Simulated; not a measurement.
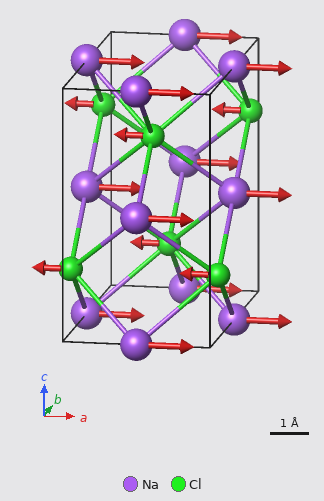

One vibrational mode of solid NaCl (a generated structure) at the zone centre. Displacements are drawn as red arrows; their common scale and sign are arbitrary. A ball-and-stick model of the conventional cell (2 times the calculation's cell), seen slightly off an axis. Lengths and directions refer to the drawn axes.

The calculation used an electronic-structure code, DFT PBE, scalar-relativistic, plane waves, PAW. (plane-wave cutoff 420 eV; k-point mesh 8 × 8 × 4; occupations fixed; no spin polarisation)

Frequencies are those without the non-analytic (LO–TO) term.

Question: What mode is this, and where does it lie in the spectrum?

Answer: This is the B₃u mode at 148 cm⁻¹, optical level 5 of 8, counted from below (close levels taken together), infrared-active by symmetry. The Na sublattice moves against the Cl sublattice, along a; the kinetic energy is shared as Na 61 %, Cl 39 %. Its infrared intensity is 4 (D/Å)²/amu.

Cost: the PBE phonon run behind this took 4.6 min on one thread of Intel Xeon Platinum 8488C (Sapphire Rapids), with a peak memory of 1.2 GiB. The host was shared, and the program was a development build.
